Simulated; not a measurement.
**Al: band-structure calculation (part 2 of 2)**

Al (Fd-3m, 2 atoms in the cell); DFT, PBE, PAW with the program's default frozen-core files, scalar-relativistic, no spin polarisation; cutoff 420 eV, 12×12×12 k-mesh, Fermi–Dirac smearing of 0.05 eV. Its volume is 0.40 times that of the source entry. It belongs to a series of runs on one base structure; here: volume scaled by 0.4, PAW files.

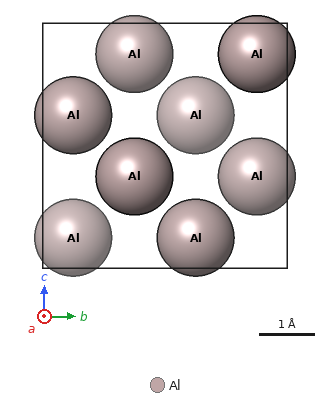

The structure as given in the input (spheres-only view of the cell 4 times as large as that of the calculation, set on its symmetry axes, along the a axis).

**File dos.tsv, continued**
```
-3.200000	5.769465e-1	3.758852e0
-3.000000	6.054165e-1	3.876743e0
-2.800000	6.298926e-1	4.000098e0
-2.600000	6.356220e-1	4.128336e0
-2.400000	6.219140e-1	4.253303e0
-2.200000	6.305463e-1	4.378112e0
-2.000000	6.640135e-1	4.506258e0
-1.800000	7.030249e-1	4.644392e0
-1.600000	7.405167e-1	4.789012e0
-1.400000	7.388399e-1	4.936709e0
-1.200000	7.671041e-1	5.086565e0
-1.000000	8.028731e-1	5.243771e0
-0.800000	8.373320e-1	5.407436e0
-0.600000	8.508486e-1	5.580296e0
-0.400000	8.210949e-1	5.744348e0
-0.200000	7.900132e-1	5.906668e0
0.000000	7.740438e-1	6.062272e0
0.200000	7.514292e-1	6.215658e0
0.400000	7.128085e-1	6.362279e0
0.600000	6.708332e-1	6.500338e0
0.800000	6.412059e-1	6.631313e0
1.000000	6.194570e-1	6.757113e0
1.200000	6.136350e-1	6.880074e0
1.400000	5.873712e-1	7.001185e0
1.600000	5.902748e-1	7.117750e0
1.800000	5.848678e-1	7.234832e0
2.000000	6.021618e-1	7.354378e0
2.200000	6.020469e-1	7.473879e0
2.400000	6.440424e-1	7.597812e0
2.600000	6.860030e-1	7.731416e0
2.800000	6.979389e-1	7.870723e0
3.000000	7.050653e-1	8.011225e0
3.200000	7.036269e-1	8.151432e0
3.400000	7.192737e-1	8.293431e0
3.600000	7.301683e-1	8.438281e0
3.800000	7.830777e-1	8.588235e0
4.000000	8.144509e-1	8.752955e0
4.200000	7.255002e-1	8.905173e0
4.400000	8.260720e-1	9.053600e0
4.600000	1.011975e0	9.239862e0
4.800000	1.103965e0	9.452054e0
5.000000	9.082428e-1	9.659337e0
5.200000	8.679816e-1	9.833222e0
5.400000	8.981755e-1	1.000798e1
5.600000	9.341657e-1	1.019559e1
5.800000	8.392662e-1	1.037353e1
6.000000	6.824166e-1	1.052448e1
6.200000	6.761252e-1	1.065829e1
6.400000	7.296353e-1	1.079668e1
6.600000	1.060586e0	1.096211e1
6.800000	1.030024e0	1.120505e1
7.000000	9.213771e-1	1.137797e1
7.200000	8.065929e-1	1.156054e1
7.400000	7.632436e-1	1.171578e1
7.600000	6.544475e-1	1.185463e1
7.800000	6.785439e-1	1.198535e1
8.000000	7.030380e-1	1.212580e1
```

**File populations.tsv**
```
# site	symbol	l	j	q
# orbitals = lowdin
# n_electrons = 6.000000
# spilling = 0.012372
0	Al	0_3S	-	0.703033
0	Al	1_3P	-	2.259851
1	Al	0_3S	-	0.703033
1	Al	1_3P	-	2.259851
```

**File rho_z.tsv**
```
# z_ang	rho[e/angstrom^3]
# format = dft-planar-average/11
# lattice	0.000000000	2.228807116	2.228807116
# lattice	2.228807116	0.000000000	2.228807116
# lattice	2.228807116	2.228807116	0.000000000
# sites	2
# site	13	-0.557201779	-0.557201779	-0.557201779
# site	13	0.557201779	0.557201779	0.557201779
0.000000	3.027430e-1
0.131334	3.019563e-1
0.262667	2.991955e-1
0.394001	2.936953e-1
0.525335	2.851640e-1
0.656669	2.745021e-1
0.788002	2.639124e-1
0.919336	2.557767e-1
1.050670	2.511934e-1
1.182003	2.496595e-1
1.313337	2.497604e-1
1.444671	2.501649e-1
1.576005	2.503154e-1
1.707338	2.501649e-1
1.838672	2.497604e-1
1.970006	2.496595e-1
2.101340	2.511934e-1
2.232673	2.557767e-1
2.364007	2.639124e-1
2.495341	2.745021e-1
2.626674	2.851640e-1
2.758008	2.936953e-1
2.889342	2.991955e-1
3.020676	3.019563e-1
```

**File v_z.tsv**
```
# z_ang	v_es[eV]	v_tot[eV]
# format = dft-planar-average/11
# xc	pbe
# density_cutoff_ev	1680
# datasets	Al=:simpson_from_first_knot:soft
# lattice	0.000000000	2.228807116	2.228807116
# lattice	2.228807116	0.000000000	2.228807116
# lattice	2.228807116	2.228807116	0.000000000
# sites	2
# site	13	-0.557201779	-0.557201779	-0.557201779
# site	13	0.557201779	0.557201779	0.557201779
0.000000	9.355600e-2	-1.259972e1
0.131334	2.579124e-1	-1.235171e1
0.262667	7.663254e-1	-1.165434e1
0.394001	1.619635e0	-1.060718e1
0.525335	2.726765e0	-9.303609e0
0.656669	3.904479e0	-7.850143e0
0.788002	4.990694e0	-6.379204e0
0.919336	5.966095e0	-4.964146e0
1.050670	6.936915e0	-3.613228e0
1.182003	7.973820e0	-2.363532e0
1.313337	8.993056e0	-1.266265e0
1.444671	9.778439e0	-4.212617e-1
1.576005	1.007927e1	-8.335472e-2
1.707338	9.778439e0	-4.212617e-1
1.838672	8.993056e0	-1.266265e0
1.970006	7.973820e0	-2.363532e0
2.101340	6.936915e0	-3.613228e0
2.232673	5.966095e0	-4.964146e0
2.364007	4.990694e0	-6.379204e0
2.495341	3.904479e0	-7.850143e0
2.626674	2.726765e0	-9.303609e0
2.758008	1.619635e0	-1.060718e1
2.889342	7.663254e-1	-1.165434e1
3.020676	2.579124e-1	-1.235171e1
```

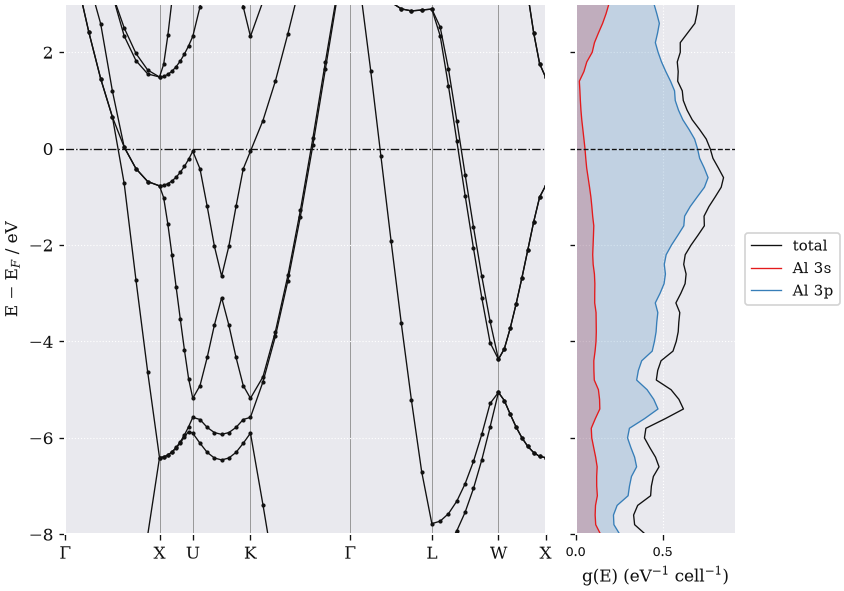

Band structure along Γ–X–U–K–Γ–L–W–X and density of states (projected on Löwdin-orthogonalised atomic shells), with energies from the Fermi level. Bands cross the Fermi level: a metal at this level of theory.

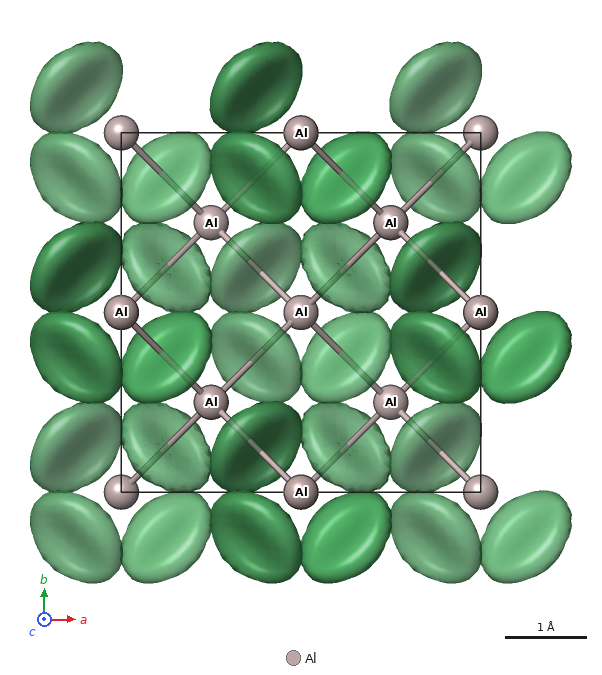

Isosurface of the electron localisation function at 0.75 (green), seen along the c axis. Only the valence region is drawn (cores and ρ < 0.01 e/Å³ removed). Sticks mark near contacts. The outline is the cell set on symmetry axes. Profiles from the grid: Al–Al (1.93 Å): the ELF peaks at about 0.80 between the atoms (a covalent bond). Core electrons are frozen (PAW), so the fields are smoothed inside the atomic spheres.

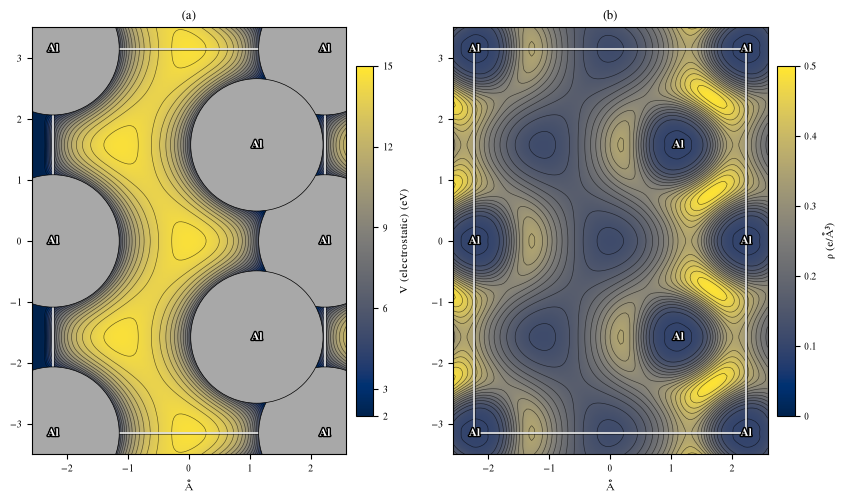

(a) electrostatic potential (local pseudopotential plus Hartree) felt by an electron; (b) valence charge density (pseudo) on the (011) plane of the conventional cell. Grey discs, where drawn, cover atomic cores. The section cuts through Al sites. Al–Al (1.93 Å): ρ is about 0.49 e/Å³ halfway, a local maximum along the line. Away from the nuclei the density in this plane falls to 0.12 e/Å³ at its lowest. Outside the cores the potential energy rises away from the atoms and is highest about 1.9 Å from the nearest atoms; outside the discs it spans about 13 eV, and its zero is arbitrary.

The run was set up as follows.

**The input**
```yaml
crystal:
  lattice:
    - [0.0, 2.228807116, 2.228807116]
    - [2.228807116, 0.0, 2.228807116]
    - [2.228807116, 2.228807116, 0.0]
  atoms:
    - { symbol: Al, position: [-0.125, -0.125, -0.125] }
    - { symbol: Al, position: [0.125, 0.125, 0.125] }
kpoints:
  mp_grid: { grid: [12, 12, 12] }
  band_path:
    path:
      - [0.0, 0.0, 0.0]
      - [0.5, 0.0, 0.5]
      - [0.625, 0.25, 0.625]
      - [0.375, 0.375, 0.75]
      - [0.0, 0.0, 0.0]
      - [0.5, 0.5, 0.5]
      - [0.5, 0.25, 0.75]
      - [0.5, 0.0, 0.5]
    npoints: 8
scf:
  occupations: { method: fermi_dirac, width: 0.05 }
hamiltonian:
  xc: pbe
  pseudopotentials: { kind: paw }
output:
  forces: true
  stress: true
  eigenvalues: true
  populations: true
  dos: { projected: true, de: 0.2, e_range: [-14, 8] }
  write_density: true
  write_potential: true
  elf: true
  volumetric_format: npy
```

Command:
```bash
dft run input.yaml --threads 1 --pin off --max-ram 2048MiB --backend cpu --events-out ev --progress --plain --runs-dir out
```

**Key numbers**

- outcome: converged
- space group (tolerance 0.01 Å): Fd-3m (227)
- electrons treated: 6
- free energy: −1064.0066 eV
- Fermi energy: 12.108 eV
- pressure: 187.30 GPa
- electronic character: metal
- largest force (length of the vector): under 0.001 eV/Å
- hardware: 1 thread of Intel Xeon (Granite Rapids), 64 GiB of memory available, shared host
- wall time: 0.81 s
- peak memory: 0.3 GiB

**Remarks**

The cell is under a pressure of 187 GPa at this level, so it is not at its equilibrium volume.
